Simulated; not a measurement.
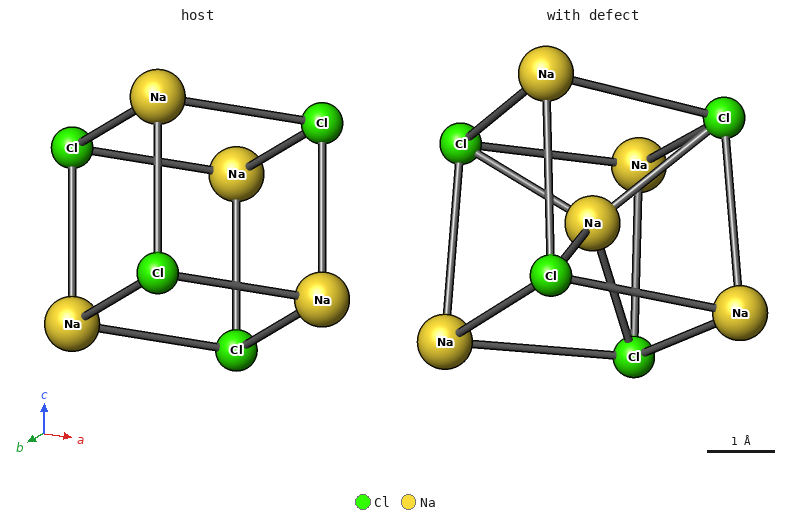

Left: perfect NaCl. Right: the same region with one point defect, after relaxing the atoms in a supercell of 64 sites. Style: ball-and-stick. Shown: the atoms within 3.8 Å of one point, from a free direction.

Theory: DFT, PBEsol, PAW, plane waves. Set-up: plane-wave cutoff 420 eV; k-point mesh 1 × 1 × 1; mesh shifted by (0.25, 0.25, 0.25); no spin polarisation. Fermi-Dirac smearing of 0.01 eV. A uniform background neutralises the charged cell. The axes drawn are those of the host's conventional cell.

Which defect is it?

Answer. An extra sodium atom is put between the host's atoms (an interstitial).

The charge state of the cell is −1.

How does the lattice respond?

Answer. The Na atom starts at a place that has, in the undisturbed host, about 4 Na at 2.42 to 2.43 Å, 4 Cl at 2.42 to 2.43 Å around it and ends with 4 Cl at 2.55 Å, 4 Na at 2.86 Å. Of the host's atoms, a sodium atom moves furthest from its site, by 0.44 Å.

Limits of the set-up: the cell is charged, on a uniform background, and energies carry no finite-size correction.

The PBEsol relaxation behind this (65 atoms in its input) needed 6.4 s of wall time on one NVIDIA GB300 GPU, with 8 threads of Arm Neoverse V2. The command was `dft run in.yaml --threads 8 --pin off --max-ram 118750MiB --runs-dir r --events-out ev --progress --plain --backend cuda --devices 0,`. The machine was shared, and the program was a development build.
